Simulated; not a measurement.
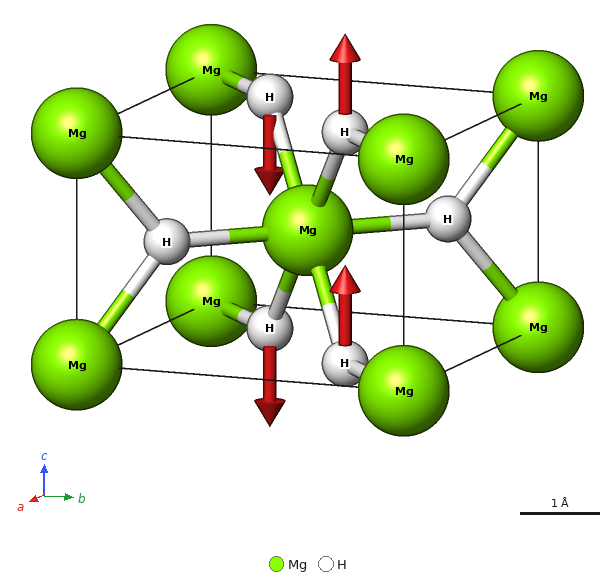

Lattice vibrations of crystalline MgH2 (a generated structure), space group P4₂/mnm (No. 136), at the zone centre. The optical levels lie at 183, 290, 297 (×2), 519 (×2), 784, 850, 963 (×2), 1107, 1175 (×2), 1275, 1464 cm⁻¹. One mode is drawn. The red arrows give the relative displacements of the atoms. The picture is a ball-and-stick view of the cell of the calculation, seen slightly off an axis.

The calculation used DFT PBE, scalar-relativistic, plane waves, PAW. Set-up: plane-wave cutoff 420 eV; k-point mesh 6 × 6 × 8; occupations fixed; no spin polarisation.

Frequencies are those without the non-analytic (LO–TO) term.

Which of these frequencies is the drawn mode's?

The level at 963 cm⁻¹. This is the E_g mode (doubly degenerate; one member of the set is drawn), optical level 7 of 11, counted from below, Raman-active by symmetry. The Mg atoms stay at rest; atoms of one kind move against one another, with no net shift of their sublattice; it stretches short H–Mg bonds (1.96 Å).

Timing: the PBE phonon run behind this took 3.7 min (wall time) on one thread of Intel Xeon at 2.7 GHz, with a peak memory of 0.84 GiB. Launch command: `dft run input.yaml --threads 1 --pin off --max-ram 2560MiB --backend cpu --events-out ev --progress --plain --runs-dir out`. The host was shared, and the program was a development build.
